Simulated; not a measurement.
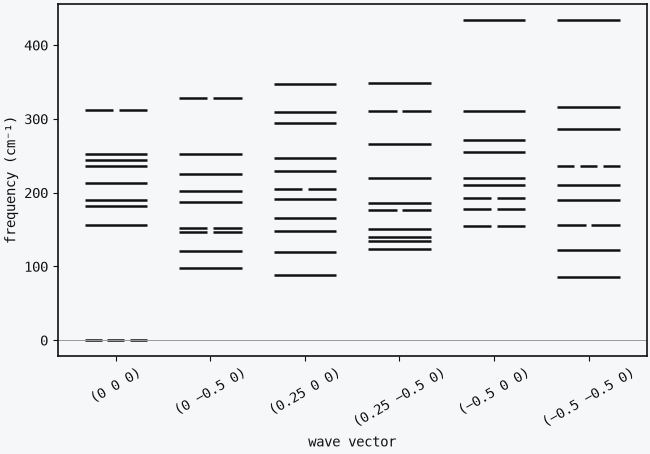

How it was computed, with an electronic-structure code: harmonic phonon frequencies at the irreducible points of a q mesh with atoms at rest in the given cell, q in fractions of the reciprocal cell vectors, no long-range term at q = 0, imaginary frequencies are negative, the first points where there are many; plane waves with PAW datasets. Level: PBE, no spin polarisation.

wave cutoff 420 eV; k mesh 20×14×10; occupations Fermi–Dirac; smearing width 0.15 eV; pressure 0 GPa; phonon method linear response; q mesh 4×2×1.

Structure:
```
CELL_PARAMETERS angstrom
2.62344 0.00000 0.00000
0.00000 3.40949 0.00000
0.00000 0.00000 5.12817
ATOMIC_POSITIONS crystal
Al 0.50000 0.50000 0.50000
Ni 0.00000 0.00000 0.75376
Ni 0.00000 0.00000 0.24624
Ni 0.50000 0.50000 0.00000
```

Figure. Phonon frequencies at several wave vectors (in fractions of the reciprocal vectors of the given cell) for AlNi₃, space group Pmmm (No. 47) (cell built by us, not taken from a database). Imaginary frequencies are drawn as negative.

No frequency is imaginary, so the structure is stable to these displacements at the wave vectors computed. The highest mode among the wave vectors computed lies at 434.3 cm⁻¹, at (−0.5 −0.5 0).

Note: levels loosely converged; metal sensitive to the k mesh; no spin polarisation, a magnetic state may lie lower.

Cost: the PBE phonon run behind this took 68 min (wall time) on 4 threads of AMD EPYC (Zen 3), with a peak memory of 4.3 GiB. The command was `dft run input.yaml --threads 4 --pin off --max-ram 8192MiB --backend cpu --events-out ev --progress --plain --runs-dir out`. The host was shared, and the program was a development build.
